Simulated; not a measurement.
This input was run:

```yaml
crystal:
  lattice:
    - [0.0, 2.32725273, 2.32725273]
    - [2.32725273, 0.0, 2.32725273]
    - [2.32725273, 2.32725273, 0.0]
  atoms:
    - { symbol: Cu, position: [0.0, 0.0, 0.0] }
    - { symbol: O, position: [0.25, 0.25, 0.25] }
kpoints:
  mp_grid: { grid: [10, 10, 10] }
  band_path:
    path:
      - [0.0, 0.0, 0.0]
      - [0.5, 0.0, 0.5]
      - [0.5, 0.25, 0.75]
      - [0.375, 0.375, 0.75]
      - [0.0, 0.0, 0.0]
      - [0.5, 0.5, 0.5]
      - [0.625, 0.25, 0.625]
      - [0.5, 0.25, 0.75]
    npoints: 12
scf:
  occupations: { method: fermi_dirac, width: 0.05 }
hamiltonian:
  xc: pbe
  pseudopotentials: { kind: all_electron, lapw: { basis_error: 0.002 } }
output:
  forces: true
  stress: true
  eigenvalues: true
  fatbands: true
  dos: { projected: true, de: 0.1, e_range: [-14, 8] }
  populations: true
```

System: zincblende CuO, space group F-43m, 2 atoms in the primitive cell.

Level of theory: PBE, all-electron LAPW, no spin polarisation, no spin-orbit coupling, 10×10×10 k mesh in the self-consistent step, Fermi-Dirac smearing of 0.05 eV.

What does the calculation give for the electronic structure? The path is Γ–X–W–K–Γ–L–U–W.

A metal: 3 bands cross the Fermi level along this path. At K the nearest levels lie 0.62 eV below and 6.99 eV above the Fermi level. The density of states is about 2.8 per eV and cell at the Fermi level (mean within 0.1 eV) and changes fast nearby: within 0.3 eV it runs from 1.4 to 3.5 per eV and cell. By projected weight, the states within 0.3 eV of the Fermi level are Cu d (58 %) and O p (41 %).

The density of states comes from the program's own step for it, whose mesh and broadening can differ from those of the self-consistent step. An odd number of electrons without spin polarisation forces a metal; a magnetic or distorted state may lie lower. The run has no spin polarisation, though such a crystal can be magnetic. Semilocal functionals often make such compounds metallic where correlation or magnetic order opens a gap, which also shifts bond lengths. The cell is at −10 GPa in this functional. The usual form of CuO is monoclinic. The cell was built from a pattern and not relaxed, so its bond lengths can be off. Bands are joined in order of energy, so crossings between the computed points show as kinks or gaps.

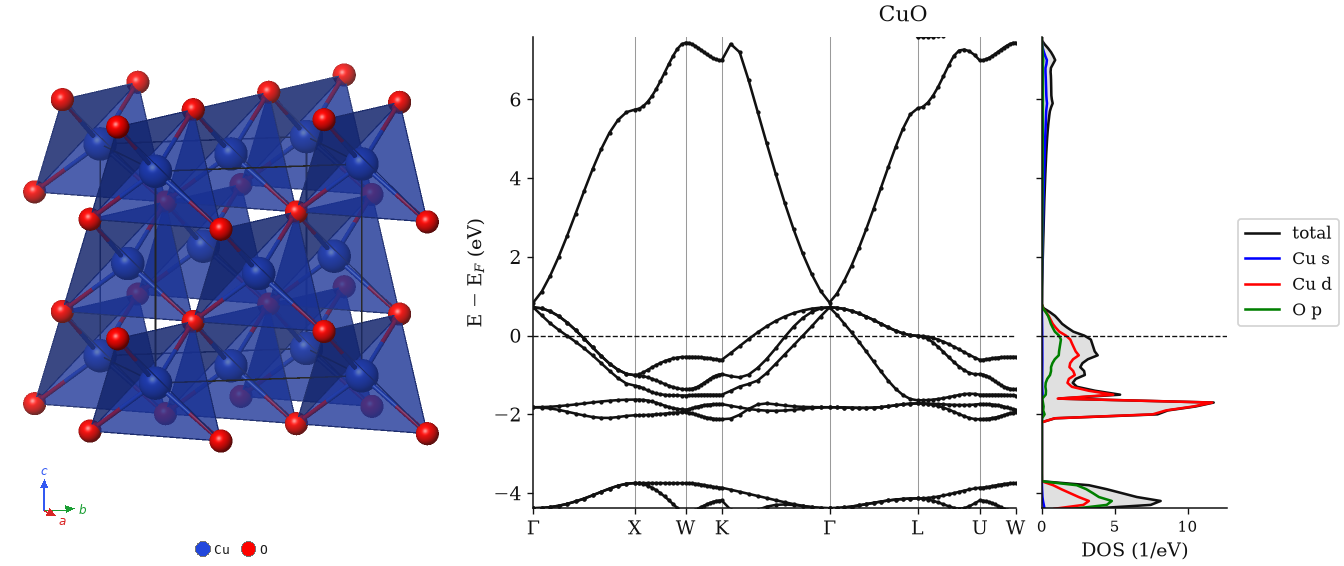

Band structure and density of states, beside the structure. Energies are counted from the Fermi level. The path runs straight from each named point to the next. The partial curves are projected on atomic shells; they sum to less than the total at higher energies, where shells that weren't projected contribute.

The run behind this (2 atoms in its input) took 48 s on one thread of AMD EPYC (Zen 3), with a peak memory of 0.31 GiB. Command: `dft run input.yaml --threads 1 --pin off --max-ram 3072MiB --backend cpu --events-out ev --progress --plain --runs-dir out`. The host was shared with other jobs. The program was a development build.
